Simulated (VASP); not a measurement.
**GePd: 7 runs along one coordinate**

System: GePd (Pm-3m, 2 atoms in the cell).
Method: Kohn-Sham DFT of a periodic cell, PBE, VASP PAW PBE potentials, recommended, no spin polarisation (VASP 6.6.1).

The 7 runs differ only in the geometry, by an even scaling of the cell at fixed fractional positions. The structure was built on a prototype by a generator; it need not be a known phase.

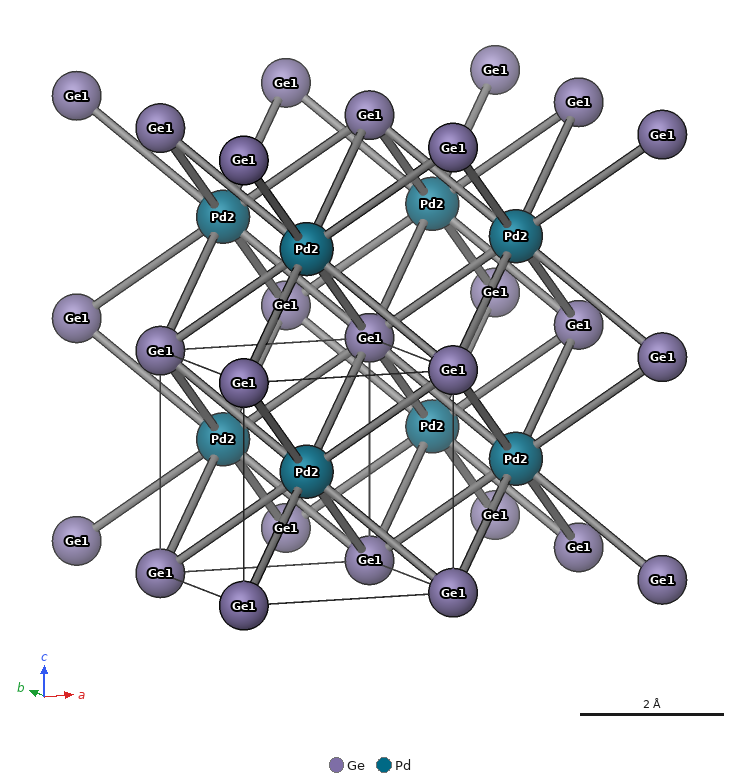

Figure 1. The structure of run 4 (ball-and-stick view of the cell of the calculation, repeated 2 × 2 × 2, seen slightly off an axis; atoms are numbered from 1 in the order of the input).

### INCAR of run 4
```
SYSTEM = GePd
ALGO     = Normal         ! electronic algorithm
EDIFF    = 1E-7           ! SCF threshold, eV
ENCUT    = 520            ! plane-wave cutoff, eV
GGA      = PE             ! functional
ISIF     = 2              ! what is computed and relaxed
ISMEAR   = -1             ! smearing method
LASPH    = .TRUE.         ! aspherical terms in the spheres
LCHARG   = .TRUE.         ! write CHGCAR
LELF     = .TRUE.         ! ELF
LREAL    = .FALSE.        ! projectors in reciprocal space
LVHAR    = .TRUE.       
LWAVE    = .FALSE.        ! write WAVECAR
NBANDS   = 19             ! bands
NELM     = 60             ! most SCF steps
PREC     = Accurate       ! precision mode
SIGMA    = 0.05           ! smearing width, eV
```

### KPOINTS of run 4
```
k-points
0
G
  8 8 8
  0 0 0
```

### POSCAR of run 4
```
GePd
1.0
    3.1716700000      0.0000000000      0.0000000000
    0.0000000000      3.1716700000      0.0000000000
    0.0000000000      0.0000000000      3.1716700000
Ge Pd
1 1
Direct
    0.0000000000      0.0000000000      0.0000000000
    0.5000000000      0.5000000000      0.5000000000
```

Command:
```bash
cat potpaw_PBE.64/Ge_d/POTCAR potpaw_PBE.64/Pd/POTCAR > POTCAR
mpirun -np 1 vasp_std > vasp.out
```

Lattice vectors (Å) and fractional positions of run 4:
```
   3.171670    0.000000    0.000000
   0.000000    3.171670    0.000000
   0.000000    0.000000    3.171670
Ge  0.000000  0.000000  0.000000
Pd  0.500000  0.500000  0.500000
```

Run 5 has the same physical settings and fractional positions; its lattice vectors (Å) are:
```
   3.192675    0.000000    0.000000
   0.000000    3.192675    0.000000
   0.000000    0.000000    3.192675
```

### Results, with one run withheld

```tsv
run	volume per atom (Å³)	free energy per atom, from the lowest run given (meV)	pressure (GPa)
1	14.996	28.39	9.51
2	15.315	12.76	6.09
3	15.634	3.55	3.07
4	15.953	0.00	0.38
5	16.272	?	?
6	16.591	7.50	−4.13
7	16.910	17.46	−6.01
```

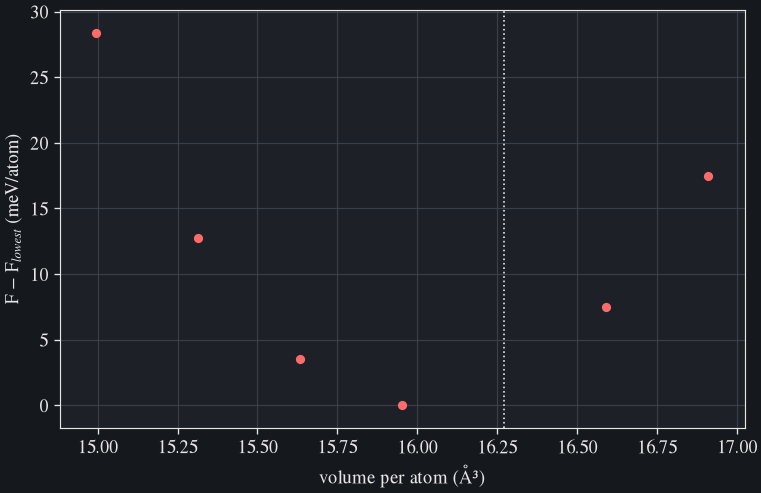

Figure 2. Free energy per atom of the runs given; the dotted line marks run 5.

Estimate the energy of run 5 from the others.

A cubic polynomial in V^(−2/3) (the Birch–Murnaghan form), fitted to the 6 runs given, misses them by at most 0.01 meV per atom. With x = V^(−2/3) − 0.15831 Å⁻², it reads F = 0.37504 + 1014.5 x + 5.686e+05 x² + 1.7428e+06 x³ (meV per atom). At run 5 it gives 1.51 meV per atom, and the run itself gives 1.51. The slope of the fit gives a pressure −dF/dV of −1.93 GPa there, and the run prints −2.01 GPa. The two needn't agree exactly: the fit is approximate, and the printed stress carries an error of its own. The fit has its minimum at 16.012 Å³ per atom, where V d²F/dV² gives 124 GPa: the bulk modulus at this level, since symmetry fixes the shape and the positions.

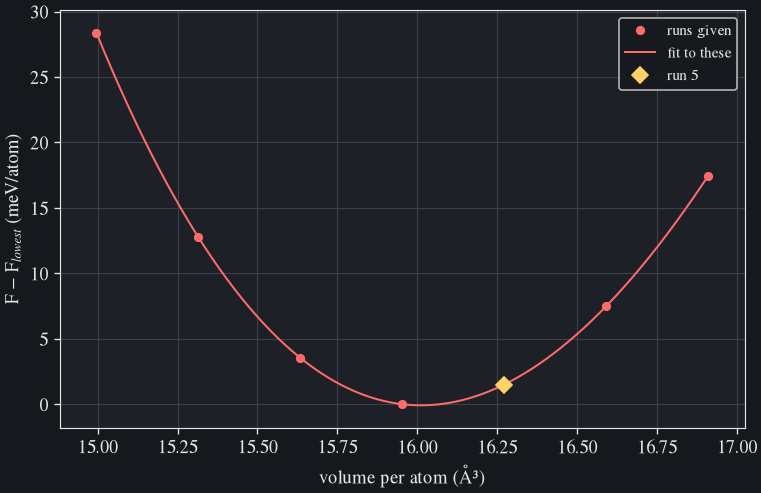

Figure 3. The fit and the withheld run.

### OSZICAR and lines of OUTCAR (run 5)
```
N       E                     dE             d eps       ncg     rms          rms(c)
DAV:   1     0.161373999021E+03    0.16137E+03   -0.12116E+04  1567   0.311E+03
DAV:   2     0.675081163040E+01   -0.15462E+03   -0.14811E+03  1330   0.573E+02
DAV:   3    -0.100785172544E+02   -0.16829E+02   -0.16609E+02  1457   0.109E+02
DAV:   4    -0.104417281625E+02   -0.36321E+00   -0.36301E+00  1512   0.158E+01
DAV:   5    -0.104487976486E+02   -0.70695E-02   -0.70692E-02  1506   0.246E+00    0.623E+00
DAV:   6    -0.102913529106E+02    0.15744E+00   -0.13213E+00  1453   0.776E+00    0.346E+00
DAV:   7    -0.102496056476E+02    0.41747E-01   -0.16939E-01  1594   0.385E+00    0.210E+00
DAV:   8    -0.102396330577E+02    0.99726E-02   -0.23727E-02  1606   0.134E+00    0.208E-01
DAV:   9    -0.102393330717E+02    0.29999E-03   -0.88892E-04  1742   0.455E-01    0.117E-01
DAV:  10    -0.102392895033E+02    0.43568E-04   -0.25916E-04  1784   0.269E-01    0.267E-02
DAV:  11    -0.102392919733E+02   -0.24700E-05   -0.13903E-05  1439   0.307E-02    0.476E-03
DAV:  12    -0.102392927321E+02   -0.75879E-06   -0.10118E-06  1620   0.924E-03    0.129E-03
DAV:  13    -0.102392926387E+02    0.93398E-07   -0.28298E-08   782   0.145E-03
   1 F= -.10239293E+02 E0= -.10236517E+02  d E =-.555209E-02
[... from OUTCAR:]
  free energy    TOTEN  =       -10.23929264 eV
  energy without entropy =      -10.23374055  energy(sigma->0) =      -10.23651659
 E-fermi :   8.7523     XC(G=0): -12.3179     alpha+bet :-14.8122
  free  energy   TOTEN  =       -10.2392926387 eV
  energy  without entropy=      -10.2337405452  energy(sigma->0) =      -10.23651659
```

Wall time of the runs with 2 atoms in the input: PBE equation of state (6 runs), 16 to 24 s each; PBE single point, 28 s. They ran on one MPI rank of Intel Xeon Platinum 8175M (Skylake/Cascade Lake). The times give a sense of scale, and aren't a controlled comparison. The hosts were shared, so the times are rough.
